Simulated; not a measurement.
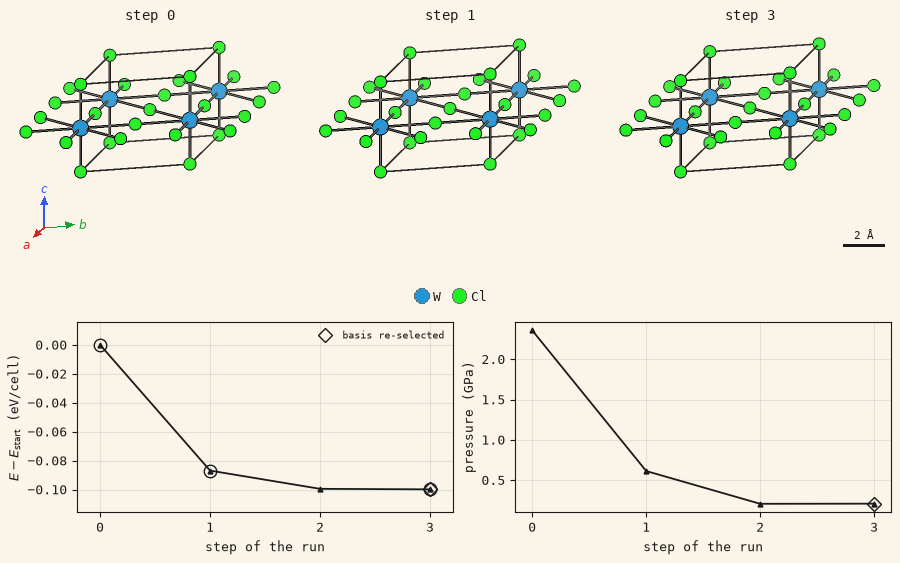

Frames of a relaxation of solid WCl4 (a generated structure, set up in P6/mmm) (coarse preliminary run), marked on the history of the run. A ball-and-stick model of the cell of the calculation, seen slightly off an axis.

Method: DFT PBE, scalar-relativistic, plane waves, PAW.

Input
```yaml
crystal:
  lattice:
    - [5.5956451275, 0.0, 0.0]
    - [-2.7978225637, 4.8459708309, 0.0]
    - [0.0, 0.0, 4.4901212863]
  atoms:
    - { symbol: W, position: [0.0, 0.0, 0.5], spin: 0.43 }
    - { symbol: Cl, position: [0.5, 0.0, 0.5] }
    - { symbol: Cl, position: [0.0, 0.5, 0.5] }
    - { symbol: Cl, position: [0.5, 0.5, 0.5] }
    - { symbol: Cl, position: [0.0, 0.0, 0.0] }
basis:
  ecutwfc: 420
kpoints:
  mp_grid: { grid: [6, 6, 4] }
hamiltonian:
  xc: pbe
scf:
  occupations: { method: gaussian, width: 0.1 }
  lower_state_search: "off"
output:
  forces: true
  stress: true
  eigenvalues: true
  populations: true
magnetization:
  spin_polarized: true
relax:
  adjacent_minimum: "off"
  f_tol: 0.04
  max_steps: 70
  cell: { stress_tol: 0.4 }
```

Command:
```bash
dft run input.yaml --threads 1 --pin off --max-ram 2560MiB --backend cpu --events-out ev --progress --plain --runs-dir out
```

What happens along the run?

Answer. The atoms keep their places relative to the cell (all moves are under 0.005 Å). The drawn cell changes as follows: a = b unchanged at 5.596 Å, c 4.490 → 4.673 Å (+4.1 %); the volume changes by +4.1 %. Some distances before and after: W1–Cl5 2.245 → 2.337 Å. The space group stays P6/mmm (No. 191). After 2 accepted moves (3 points after the start) the energy has fallen by 99.9 meV per cell of the calculation. All forces vanish by symmetry, so only the cell relaxes. The pressure goes from 2.36 to 0.21 GPa. The SCF was repeated once at an unchanged geometry on a basis and grid sized afresh for the cell, which shifted the energy by 0.4 meV per cell of the calculation at most. The run took 25 s on 1 thread of Intel(R) Xeon(R) 6975P-C (Granite Rapids) (shared host), peak memory 0.49 GiB. Energy changes below include the shifts from bases selected anew. From step 0 to 1: volume +3.2 %, energy −86.9 meV per cell of the calculation. From step 1 to 3: volume +0.8 %, energy −13.0 meV per cell of the calculation.

| step | E − E(0), meV/atom | pressure, GPa | volume, Å³/atom | note |
| --- | --- | --- | --- | --- |
| 0 | 0.00 | 2.36 | 24.351 |  |
| 1 | -17.38 | 0.61 | 25.138 |  |
| 2 | -19.90 | 0.21 | 25.351 |  |
| 3 | -19.97 | 0.21 | 25.351 | same geometry, new basis |
